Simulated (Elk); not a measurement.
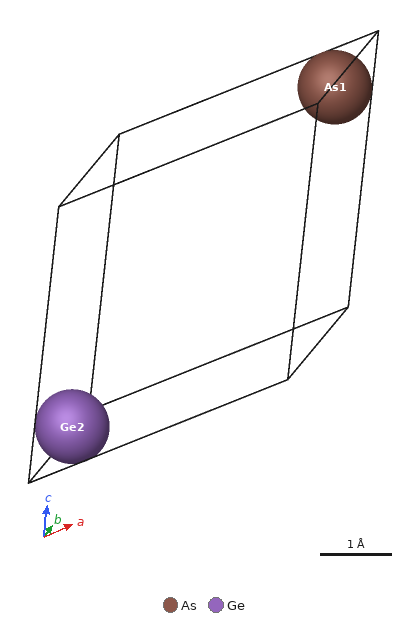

*The input geometry (ball-and-stick view of the cell of the calculation, seen slightly off an axis; atoms are numbered from 1 in the order of the input).*

## Density-of-states calculation, with input and output: GeAs

GeAs (defect cell, 2 atoms in the cell), computed with DFT, PBE, all-electron APW+lo, Dirac cores, scalar-relativistic bands, no spin polarisation (Elk 11.2.3 (patched build)).

It belongs to a series of runs on one base structure; here: atom 1 (Ge) replaced by As.

Input (elk.in):
```
tasks
  0
  10

xctype
  20

rgkmax
  7.0

gmaxvr
  12.0

lmaxapw
  8

lmaxo
  6

lmaxi
  3

nrmtscf
  1.5

nempty
  10

epspot
  1e-06

epsengy
  1e-05

maxscl
  120

lradstp
  4

swidth
  0.001

sppath
  './'

avec
  0.00000000000 5.45371310804 5.45371310804
  5.45371310804 0.00000000000 5.45371310804
  5.45371310804 5.45371310804 0.00000000000

atoms
  2
  'As.in'
  1
  0.875000000000 0.875000000000 0.875000000000   0.000 0.000 0.000
  'Ge.in'
  1
  0.125000000000 0.125000000000 0.125000000000   0.000 0.000 0.000

ngridk
  6 6 6

wplot
  150 100 1
  -0.45 0.75
```

Machine: 1 thread of Arm Neoverse V2, 24 GiB of memory available, shared host.

Launch command:
```bash
OMP_NUM_THREADS=1 elk
```

Standard output:
```
┌─────────────────────────────────┐
│ Elk code version 11.2.3 started │
└─────────────────────────────────┘

Info(readinput): the functional depends on the density's gradient
 twice the muffin-tin radial points are taken where nrmtscf is not given

┌──────────────────┐
│ Current task : 0 │
└──────────────────┘

Info(findsymcrys): atomic basis shift (lattice) :
  0.1250000000      0.1250000000      0.1250000000
See GEOMETRY.OUT for new atomic positions

Warning(gndstate): core states of species 1 leak from the muffin-tin :   0.3766297796E-03

Warning(gndstate): core states of species 2 leak from the muffin-tin :   0.8260465153E-03

┌───────────────────┐
│ Current task : 10 │
└───────────────────┘

Info(writedos):
 Total density of states written to TDOS.OUT

 Partial density of states written to PDOS_Sss_Aaaaa.OUT
 for all species and atoms

 Spin-quantisation axis :    0.000000000       0.000000000       1.000000000

 Eigenvalues of a random matrix symmetrised with the site
 symmetries in the Yₗₘ basis written to ELMIREP.OUT for all
 species and atoms. Degenerate eigenvalues correspond to
 irreducible representations of each site symmetry group

 Interstitial density of states written to IDOS.OUT

 Fermi energy is at zero in plots

 DOS units are states/Hartree/unit cell

┌──────────────────┐
│ Elk code stopped │
└──────────────────┘
```

INFO.OUT (set-up, first and last loops):
```
┌─────────────────────────┐
│ Elk code version 11.2.3 │
└─────────────────────────┘

All units are atomic (Hartree, Bohr, etc.)

┌─────────────────────────────────────────────────┐
│ Ground-state run starting from atomic densities │
└─────────────────────────────────────────────────┘

Lattice vectors :
   0.000000000       5.453713108       5.453713108
   5.453713108       0.000000000       5.453713108
   5.453713108       5.453713108       0.000000000

Reciprocal lattice vectors :
 -0.5760465561      0.5760465561      0.5760465561
  0.5760465561     -0.5760465561      0.5760465561
  0.5760465561      0.5760465561     -0.5760465561

Unit cell volume      :    324.4194325
Brillouin zone volume :   0.7645972732

Muffin-tin inner radius fraction :   0.1000000000E-01

Nuclei treated as point charges

Species : 1 (As)
 parameters loaded from : As.in
 name : arsenic
 nuclear charge    :   -33.00000000
 electronic charge :    33.00000000
 atomic mass :    136573.7220
 muffin-tin radius :    2.240000000
 number of radial points in muffin-tin :    749
 inner part over the whole radius :   0.9617591297E-02
 number on inner part of muffin-tin    :    533
 approximate nuclear radius :   0.7712558785E-04
 number of mesh points to nuclear radius :    271
 atomic positions (lattice), magnetic fields (Cartesian) :
  1 :   0.00000000  0.00000000  0.00000000    0.00000000  0.00000000  0.00000000

Species : 2 (Ge)
 parameters loaded from : Ge.in
 name : germanium
 nuclear charge    :   -32.00000000
 electronic charge :    32.00000000
 atomic mass :    132414.6196
 muffin-tin radius :    2.240000000
 number of radial points in muffin-tin :    749
 inner part over the whole radius :   0.9660416419E-02
 number on inner part of muffin-tin    :    533
 approximate nuclear radius :   0.7637961215E-04
 number of mesh points to nuclear radius :    270
 atomic positions (lattice), magnetic fields (Cartesian) :
  1 :   0.25000000  0.25000000  0.25000000    0.00000000  0.00000000  0.00000000

Total number of atoms per unit cell :    2
Total muffin-tin volume :    94.15917832
 ratio of muffin-tin to unit cell volume :   0.2902390205

Spin treatment :
 spin-unpolarised

Number of Bravais lattice symmetries :   48
Number of crystal symmetries         :   24
Crystal has no inversion symmetry
Complex Hermitian eigensolver will be used

k-point grid :      6     6     6
k-point offset :    0.000000000       0.000000000       0.000000000
k-point set is reduced with full crystal symmetry group
Total number of k-points :       22

Muffin-tin radius times maximum |G+k| :    7.000000000
 using average radius
Maximum |G+k| for APW functions       :    3.125000000
Maximum (1/2)|G+k|²                   :    4.882812500
Maximum |G| for potential and density :    12.00000000
Constant for pseudocharge density :    7
 order of it for each species :   14  14
 order of it for pair densities of each species (exact exchange by exxq0 0: 14) :   10  10
Radial integration step length :    4

G-vector grid sizes :     30    30    30
Number of G-vectors :     9409

Maximum angular momentum used for
 APW functions            :    8
 outer part of muffin-tin :    6
 inner part of muffin-tin :    3

Total nuclear charge    :   -65.00000000
Total core charge       :    36.00000000
Total valence charge    :    29.00000000
Total excess charge     :    0.000000000
Total electronic charge :    65.00000000

Effective Wigner radius, rₛ :    1.060152393

Number of empty states         :     20
Total number of valence states :     35
Total number of core states    :     36

Third-order local-orbitals added for an l without core states : T
Total number of local-orbitals :     40

Exchange-correlation functional :     20     0     0
 Perdew-Burke-Ernzerhof, Phys. Rev. Lett. 77, 3865 (1996)
 gradient requirement :    1
 generalised gradient approximation (GGA)

Smearing type :    3
 Fermi-Dirac
Smearing width :   0.1000000000E-02
Effective electronic temperature (K) :    315.7750248

Mixing type :    3
 Broyden mixing, J. Phys. A: Math. Gen. 17, L317 (1984)

Kohn-Sham potential initialised from atomic data

┌──────────────────────────────┐
│ Self-consistent loop started │
└──────────────────────────────┘

┌─────────────────┐
│ Loop number : 1 │
└─────────────────┘

Energies :
 Fermi                       :     0.11675862142864
 sum of occupied eigenvalues :     -2520.8307800165
 electron kinetic            :      4455.4970116789
 core electron kinetic       :      4116.8021465485
 Coulomb                     :     -8652.4507130906
 Coulomb potential           :     -6757.9376626628
 nuclear-nuclear             :     -521.73180507943
 electron-nuclear            :     -9513.2934720144
 Hartree                     :      1382.5745640032
 Madelung                    :     -5273.4818817592
 xc potential                :     -218.39012903258
 exchange                    :     -160.45026997706
 correlation                 :     -3.1814634192570
 electron entropic           :    -0.26482509950724E-03
 total energy                :     -4360.5856996331

Charges :
 core                        :    36.00000000
 valence                     :    29.00000000
 interstitial                :    3.822453188
 muffin-tins (core leakage)
  species : 1 (As)
   atom 1                    :    31.08714838     (  0.3802471291E-03)
  species : 2 (Ge)
   atom 1                    :    30.09039843     (  0.8407921185E-03)
 total in muffin-tins        :    61.17754681
 total calculated charge     :    64.99870879
 total charge                :    65.00000000
 error                       :   0.1291209817E-02

┌─────────────────┐
│ Loop number : 2 │
└─────────────────┘

Energies :
 Fermi                       :     0.11756342879495
 sum of occupied eigenvalues :     -2520.7785439828
 electron kinetic            :      4454.3562859665
 core electron kinetic       :      4116.1038559707
 Coulomb                     :     -8652.4481156738
 Coulomb potential           :     -6757.9341577628
 nuclear-nuclear             :     -521.73180507943
 electron-nuclear            :     -9513.2913361633
 Hartree                     :      1382.5750255690
 Madelung                    :     -5273.4810367924
 xc potential                :     -217.20067218650
 exchange                    :     -160.45027307288
 correlation                 :     -3.1814676765967
 electron entropic           :    -0.26463394358378E-03
 total energy                :     -4361.7238350907

Charges :
 core                        :    36.00000000
 valence                     :    29.00000000
 interstitial                :    3.822540310
 muffin-tins (core leakage)
  species : 1 (As)
   atom 1                    :    31.08637708     (  0.3802390561E-03)
  species : 2 (Ge)
   atom 1                    :    30.09108261     (  0.8405716002E-03)
 total in muffin-tins        :    61.17745969
 total calculated charge     :    64.99870914
 total charge                :    65.00000000
 error                       :   0.1290864357E-02

RMS change in Kohn-Sham potential (target) :   0.1514498647     (  0.1000000000E-05)
Absolute change in total energy (target)   :    1.138135458     (  0.1000000000E-04)

[... loops left out ...]

┌──────────────────┐
│ Loop number : 15 │
└──────────────────┘

Energies :
 Fermi                       :     0.20791835215335
 sum of occupied eigenvalues :     -2514.8643717955
 electron kinetic            :      4455.5627197766
 core electron kinetic       :      4116.3373832003
 Coulomb                     :     -8652.1004984943
 Coulomb potential           :     -6757.5566685515
 nuclear-nuclear             :     -521.73180507943
 electron-nuclear            :     -9512.9297732755
 Hartree                     :      1382.5610798606
 Madelung                    :     -5273.3221642186
 xc potential                :     -212.87042302068
 exchange                    :     -160.44553443686
 correlation                 :     -3.1816099590617
 electron entropic           :    -0.25418038950282E-03
 total energy                :     -4360.1651772940

Charges :
 core                        :    36.00000000
 valence                     :    29.00000000
 interstitial                :    3.821083259
 muffin-tins (core leakage)
  species : 1 (As)
   atom 1                    :    31.05282594     (  0.3766297776E-03)
  species : 2 (Ge)
   atom 1                    :    30.12609080     (  0.8260465156E-03)
 total in muffin-tins        :    61.17891674
 total calculated charge     :    64.99874019
 total charge                :    65.00000000
 error                       :   0.1259808739E-02

RMS change in Kohn-Sham potential (target) :   0.7211428352E-08 (  0.1000000000E-05)
Absolute change in total energy (target)   :   0.4616884326E-05 (  0.1000000000E-04)

Convergence targets achieved

┌──────────────────┐
│ Loop number : 16 │
└──────────────────┘

Energies :
 Fermi                       :     0.20791835279475
 sum of occupied eigenvalues :     -2514.8643717516
 electron kinetic            :      4455.5627198154
 core electron kinetic       :      4116.3373832169
 Coulomb                     :     -8652.1004985379
 Coulomb potential           :     -6757.5566686052
 nuclear-nuclear             :     -521.73180507943
 electron-nuclear            :     -9512.9297733078
 Hartree                     :      1382.5610798493
 Madelung                    :     -5273.3221642353
 xc potential                :     -212.87042296191
 exchange                    :     -160.44553443631
 correlation                 :     -3.1816099590719
 electron entropic           :    -0.25418038728569E-03
 total energy                :     -4360.1651772982

Charges :
 core                        :    36.00000000
 valence                     :    29.00000000
 interstitial                :    3.821083259
 muffin-tins (core leakage)
  species : 1 (As)
   atom 1                    :    31.05282595     (  0.3766297796E-03)
  species : 2 (Ge)
   atom 1                    :    30.12609079     (  0.8260465153E-03)
 total in muffin-tins        :    61.17891674
 total calculated charge     :    64.99874019
 total charge                :    65.00000000
 error                       :   0.1259808743E-02

┌──────────────────────────────┐
│ Self-consistent loop stopped │
└──────────────────────────────┘

Warning : core states of species 1 leak from the muffin-tin :   0.3766297796E-03

Warning : core states of species 2 leak from the muffin-tin :   0.8260465153E-03

Wrote STATE.OUT
```

File EVALCORE.OUT:
```
Species :    1 (As), atom :    1
 n =  1, l =  0, k =  1 :   -430.1786990
 n =  2, l =  0, k =  1 :   -54.24297631
 n =  2, l =  1, k =  1 :   -48.42151311
 n =  2, l =  1, k =  2 :   -47.07783862
 n =  3, l =  0, k =  1 :   -6.621117096
 n =  3, l =  1, k =  1 :   -4.665631011
 n =  3, l =  1, k =  2 :   -4.481113700

Species :    2 (Ge), atom :    1
 n =  1, l =  0, k =  1 :   -402.3319149
 n =  2, l =  0, k =  1 :   -50.02828723
 n =  2, l =  1, k =  1 :   -44.45782958
 n =  2, l =  1, k =  2 :   -43.28651878
 n =  3, l =  0, k =  1 :   -5.827717938
 n =  3, l =  1, k =  1 :   -3.991571638
 n =  3, l =  1, k =  2 :   -3.834484337
```

File LINENGY.OUT:
```
Species : 1 (As), atom : 1
 APW functions :
  l = 0, energy derivative = 0 :   0.1500000000
  l = 1, energy derivative = 0 :   0.1500000000
  l = 2, energy derivative = 0 :   0.1500000000
  l = 3, energy derivative = 0 :   0.1500000000
  l = 4, energy derivative = 0 :   0.1500000000
  l = 5, energy derivative = 0 :   0.1500000000
  l = 6, energy derivative = 0 :   0.1500000000
  l = 7, energy derivative = 0 :   0.1500000000
  l = 8, energy derivative = 0 :   0.1500000000
 local-orbital functions :
  l.o. = 1, l = 0, energy derivative = 0 :   0.1500000000
  l.o. = 1, l = 0, energy derivative = 1 :   0.1500000000
  l.o. = 2, l = 1, energy derivative = 0 :   0.1500000000
  l.o. = 2, l = 1, energy derivative = 1 :   0.1500000000
  l.o. = 3, l = 2, energy derivative = 0 :   0.1500000000
  l.o. = 3, l = 2, energy derivative = 1 :   0.1500000000
  l.o. = 4, l = 2, energy derivative = 0 :   0.1500000000
  l.o. = 4, l = 2, energy derivative = 0 :   -1.123746515
  l.o. = 5, l = 0, energy derivative = 0 :   0.1500000000
  l.o. = 5, l = 0, energy derivative = 0 :   0.9108292664E-01
  l.o. = 6, l = 2, energy derivative = 0 :   0.1500000000
  l.o. = 6, l = 2, energy derivative = 1 :   0.1500000000
  l.o. = 6, l = 2, energy derivative = 2 :   0.1500000000

Species : 2 (Ge), atom : 1
 APW functions :
  l = 0, energy derivative = 0 :   0.1500000000
  l = 1, energy derivative = 0 :   0.1500000000
  l = 2, energy derivative = 0 :   0.1500000000
  l = 3, energy derivative = 0 :   0.1500000000
  l = 4, energy derivative = 0 :   0.1500000000
  l = 5, energy derivative = 0 :   0.1500000000
  l = 6, energy derivative = 0 :   0.1500000000
  l = 7, energy derivative = 0 :   0.1500000000
  l = 8, energy derivative = 0 :   0.1500000000
 local-orbital functions :
  l.o. = 1, l = 0, energy derivative = 0 :   0.1500000000
  l.o. = 1, l = 0, energy derivative = 1 :   0.1500000000
  l.o. = 2, l = 1, energy derivative = 0 :   0.1500000000
  l.o. = 2, l = 1, energy derivative = 1 :   0.1500000000
  l.o. = 3, l = 2, energy derivative = 0 :   0.1500000000
  l.o. = 3, l = 2, energy derivative = 1 :   0.1500000000
  l.o. = 4, l = 2, energy derivative = 0 :   0.1500000000
  l.o. = 4, l = 2, energy derivative = 0 :  -0.7145831563
  l.o. = 5, l = 0, energy derivative = 0 :   0.1500000000
  l.o. = 5, l = 0, energy derivative = 0 :   0.2776889280
  l.o. = 6, l = 2, energy derivative = 0 :   0.1500000000
  l.o. = 6, l = 2, energy derivative = 1 :   0.1500000000
  l.o. = 6, l = 2, energy derivative = 2 :   0.1500000000
```

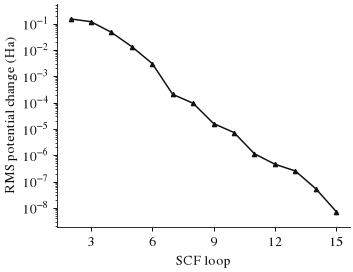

*Convergence of the self-consistent field: RMS potential change against the SCF loop.*

The residual falls at every step.

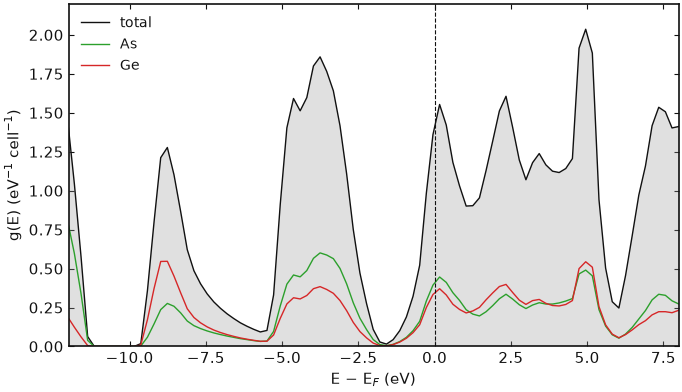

*Density of states (resolved by atom and angular momentum inside the muffin-tin spheres), with energies from the Fermi level.*

Results in brief:

- outcome: converged
- total energy: −4360.165177 hartree
- Fermi energy: 0.207918 hartree
- wall time: 14 s
- peak memory: 0.05 GiB

Remarks:

The program warns: core states of species 1 leak from the muffin-tin; core states of species 2 leak from the muffin-tin.
